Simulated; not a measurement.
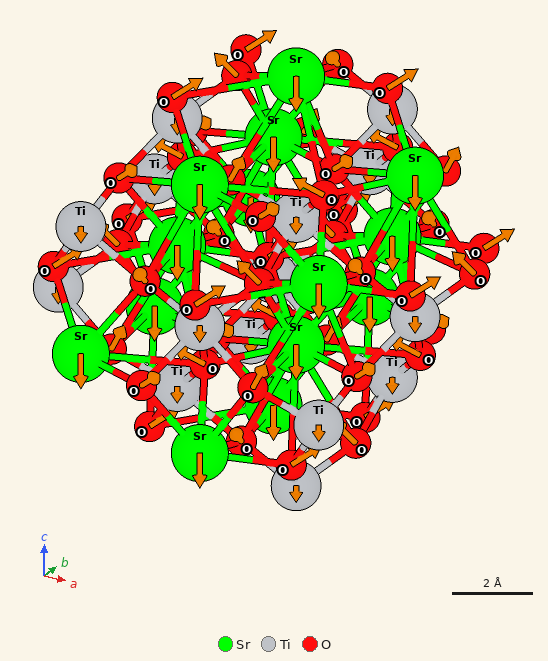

This is a relaxation of crystalline SrTiO$_{3}$ (built on the NaNbO3-161 type type). The starting structure is drawn; orange arrows show the displacements (the part carried along by the change of the cell is left out), magnified 3 times.

Style: ball-and-stick. Shown: the atoms within 5.8 Å of the atom that moves most (axes of the conventional cell (3 times the calculation's cell)), slightly off an axis. Lengths and directions refer to the drawn axes.

Theory: DFT, PBEsol, plane waves, PAW.

Input file:
```yaml
crystal:
  lattice:
    - [2.7388362, 1.58126782, 4.60362025]
    - [-2.7388362, 1.58126782, 4.60362025]
    - [0.0, -3.16253564, 4.60362025]
  atoms:
    - { symbol: Sr, position: [0.72434211, 0.72434211, 0.72434211] }
    - { symbol: Sr, position: [0.22434211, 0.22434211, 0.22434211] }
    - { symbol: Ti, position: [0.9870835, 0.9870835, 0.9870835] }
    - { symbol: Ti, position: [0.4870835, 0.4870835, 0.4870835] }
    - { symbol: O, position: [0.75794767, 0.32719255, 0.17493517] }
    - { symbol: O, position: [0.17493517, 0.75794767, 0.32719255] }
    - { symbol: O, position: [0.32719255, 0.17493517, 0.75794767] }
    - { symbol: O, position: [0.82719255, 0.25794767, 0.67493517] }
    - { symbol: O, position: [0.25794767, 0.67493517, 0.82719255] }
    - { symbol: O, position: [0.67493517, 0.82719255, 0.25794767] }
kpoints:
  mp_grid: { grid: [6, 6, 6] }
hamiltonian:
  xc: pbesol
scf:
  occupations: { method: fermi_dirac, width: 0.03 }
relax:
  f_tol: 0.01
  cell: {}
  max_steps: 120
```

Launched with:
```bash
dft run input.yaml --threads 4 --pin off --max-ram 4608MiB --backend cpu --events-out ev --progress --plain --runs-dir out
```

Q: Describe the change and its energy.

A: Over 8 accepted moves (11 points after the start) the energy falls by 83.6 meV per atom. Largest force component: 1.1 eV/Å at the start, 0.00053 eV/Å at the end. Pressure: 1.03 GPa at the start and 0.00 GPa at the end. The line search rejected the trial step at point 7 of the run, counted from 0. At 2 points the geometry stayed and the basis and grid were re-selected for the new cell (energy shift of 0.4 meV per atom at most each time). The largest moves relative to the cell, 0.31 Å, are those of 8 atoms (Sr1, Sr2, O5, O6 and others). O6 goes roughly along [3 3 1]. By element the largest moves are O 0.31 Å, Sr 0.31 Å, Ti 0.15 Å. The drawn cell changes as follows: a = b 5.478 → 5.507 Å (+0.5 %), c 13.811 → 13.463 Å (−2.5 %); the volume changes by −1.5 %. Near-neighbour distances that change, for instance: Sr1–O10 3.170 → 2.697 Å, Sr1–O10 (another image) 2.494 → 2.812 Å, Sr1–O5 3.181 → 2.904 Å, Sr1–Ti3 3.629 → 3.379 Å. Among the angles between lasting bonds that change: Ti3–O6–Ti4 153.4° → 170.3°, Sr1–O6–Sr2 107.5° → 91.8°, Sr2–O6–Ti3 78.1° → 92.7°. The space group stays R3c (No. 161). The run took 46 s on 4 threads of Arm Neoverse V2, with other jobs on the host, peak memory 0.51 GiB.
